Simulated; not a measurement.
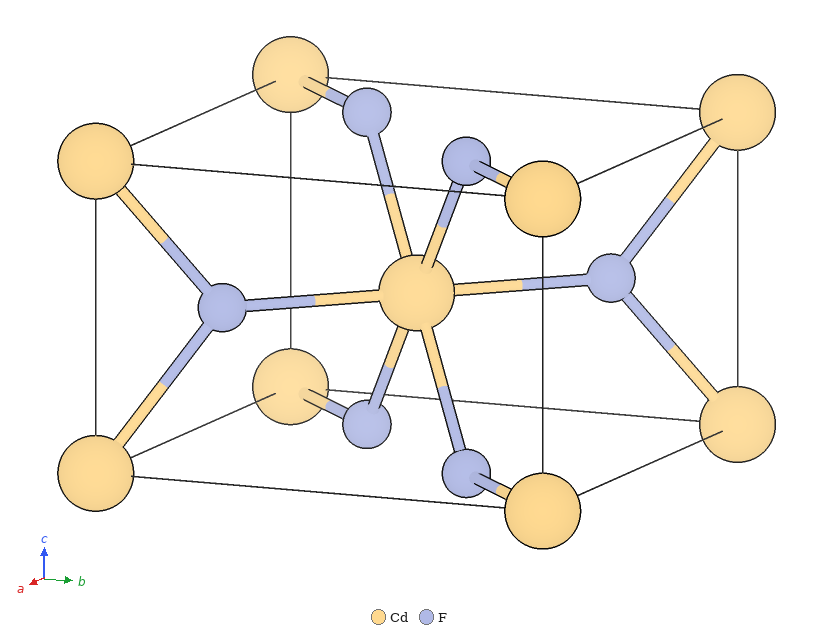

We look at a ball-and-stick model of the crystal slightly off an axis. The lines enclose the conventional unit cell; boundary atoms appear with their images. Cell: a = 4.93 Å, b = 4.93 Å, c = 3.22 Å, α = 90.00°, β = 90.00°, γ = 90.00°.

Provenance: a generated cell, made by putting these elements into a known structure type (the compound may or may not exist in this form); not relaxed. It was run through an electronic-structure code as a DFT input.

Describe the crystal.

Answer. It has the composition CdF₂. It is primitive tetragonal, space group P4_2/mnm (No. 136). Among the common structure types it is rutile. There are 6 atoms in the cell: 2 Cd, 4 F. Cd is surrounded by six F in a distorted octahedral arrangement at about 2.1 Å. Every F atom has three Cd at about 2.1 Å as neighbours. The bonds build a three-dimensional framework.

Run with DFT, PAW plane waves, PBE0 and these settings: a cutoff energy of 420 eV, a 2×2×4 k-point grid, Fermi-Dirac smearing of 0.1 eV, no spin polarisation.

Is it conducting or gapped at this level?

Answer. An insulator at this level, with a gap of 5.74 eV on the k-mesh.

State the Bader charges by element.

Answer. Cd +1.53 e; F -0.77 e.

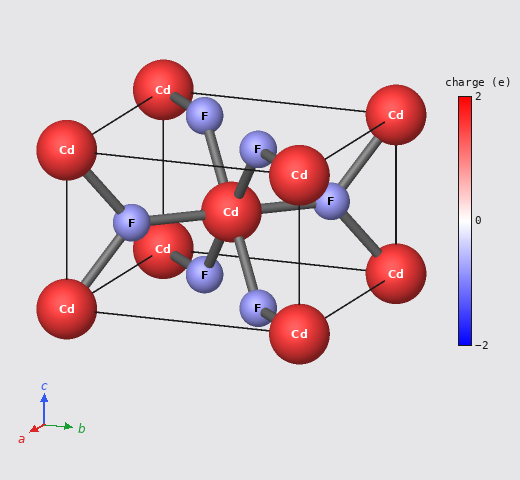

The atoms coloured by those charges. The run's cell of 6 atoms is drawn.

Can this geometry be taken as optimised?

Answer. No. The largest force is 0.30 eV/Å, on F. The pressure is 23.3 GPa, so the cell would expand.

Run time: the run behind this (6 atoms in its input) took 32 s (wall time) on 2 threads (processor not recorded). The program was a development build.
